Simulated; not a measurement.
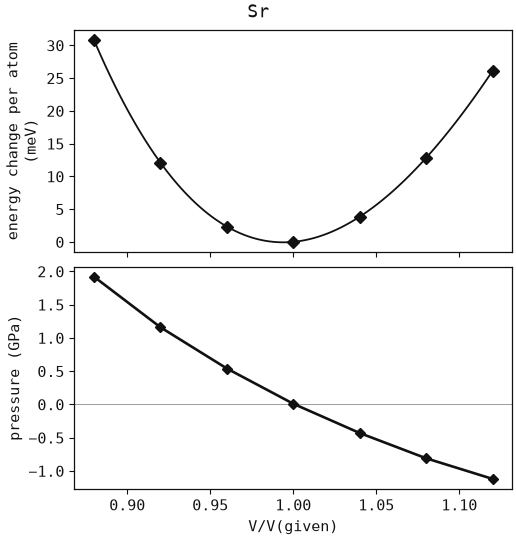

The picture above shows the energy change per atom and pressure against V/V(given) for Sr, space group Im-3m (No. 229).

Starting cell:
```
CELL_PARAMETERS angstrom
-2.34117 2.34117 2.34117
2.34117 -2.34117 2.34117
2.34117 2.34117 -2.34117
ATOMIC_POSITIONS crystal
Sr 0.00000 0.00000 0.00000
```

Calculation: plane-wave DFT, scalar-relativistic PAW made under PBE with cores redone for the functional, no dispersion; the given relaxed cell is scaled uniformly, energy at zero smearing counts from the unscaled cell, pressure at the given Fermi-Dirac smearing is positive in compression. Level: PBEsol, no spin polarisation.

wave cutoff 420 eV; smearing width 0.1 eV; k mesh 11×11×11.

V(given) is 51.33 Å³/atom.

Tabulate the plotted points.

```
V/V(given)  energy change per atom (meV)  pressure (GPa)
      0.88                         30.79            1.92
      0.92                         12.12            1.16
      0.96                          2.34            0.54
      1.00                          0.00            0.01
      1.04                          3.86           -0.43
      1.08                         12.85           -0.81
      1.12                         26.08           -1.12
```

Run times: 7 timed runs behind this (PBEsol equation of state) needed 0.83 to 1.3 s of wall time each (median 0.93 s), on 2 threads of Arm Neoverse V1. Launch command: `dft run input.yaml --threads 2 --pin off --max-ram 5120MiB --backend cpu --events-out ev --progress --plain --runs-dir out`. The hosts were shared, so the times are rough. The program was a development build.
